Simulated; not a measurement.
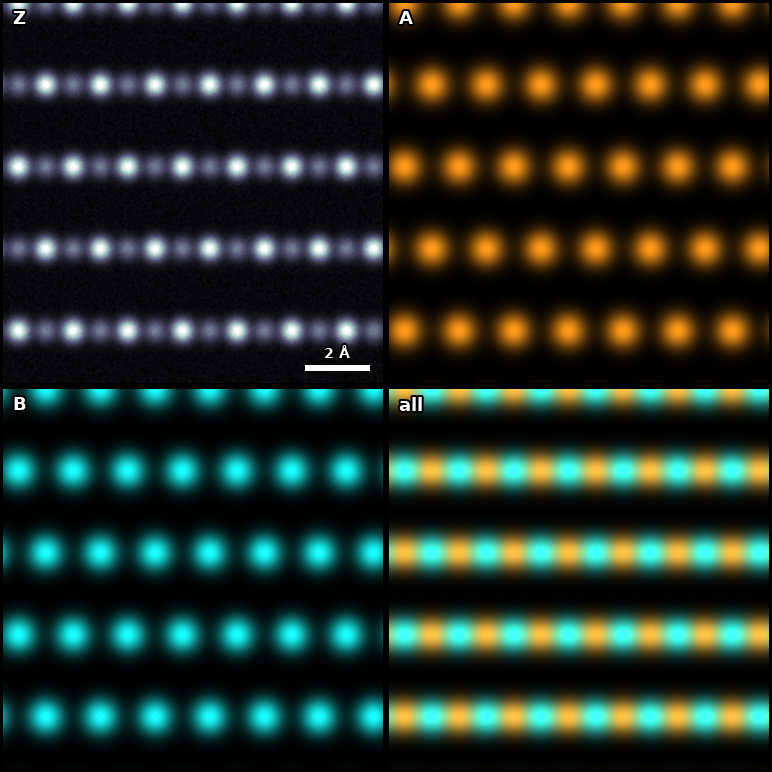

CuI (Pm-3m, No. 221) along [221]. Panel Z: Simulated incoherent Z contrast: every atom adds Z^1.8 spread by a probe of 0.50 Å full width; channelling and multiple scattering are left out. The display is stretched by a gamma of 0.65; percentages refer to the linear signal. Shot noise was added. The other panels are simulated element maps (the number of atoms of one element along the beam, blurred by 0.9 Å; each on its own scale, no channelling); the last overlays them. Atomic positions: the input geometry of a calculation; the starting structure was generated, so it need not be a known form of this composition.

```cif
data_structure
_symmetry_space_group_name_H-M 'Pm-3m'
_symmetry_Int_Tables_number 221
_cell_length_a 3.6614
_cell_length_b 3.6614
_cell_length_c 3.6614
_cell_angle_alpha 90.000
_cell_angle_beta 90.000
_cell_angle_gamma 90.000
_cell_volume 49.08
loop_
_atom_site_label
_atom_site_type_symbol
_atom_site_symmetry_multiplicity
_atom_site_Wyckoff_symbol
_atom_site_fract_x
_atom_site_fract_y
_atom_site_fract_z
_atom_site_occupancy
Cu1 Cu 1 a 0.00000 0.00000 0.00000 1
I1 I 1 b 0.50000 0.50000 0.50000 1
```

Which element does each lettered map show?

A: I, B: Cu. The projected cell (1.73 × 2.73 Å, 108°) holds 2 columns: 1 of Cu and 1 of I. No column is shared by two of the mapped elements.

The HSE06 single point behind this (2 atoms in its input) needed 19 s (wall time) on 4 threads (processor not recorded). Command: `dft run input.yaml --threads 4 --pin off --max-ram 3686MiB --backend cpu --events-out ev --progress --plain --runs-dir out`. The program was a development build.
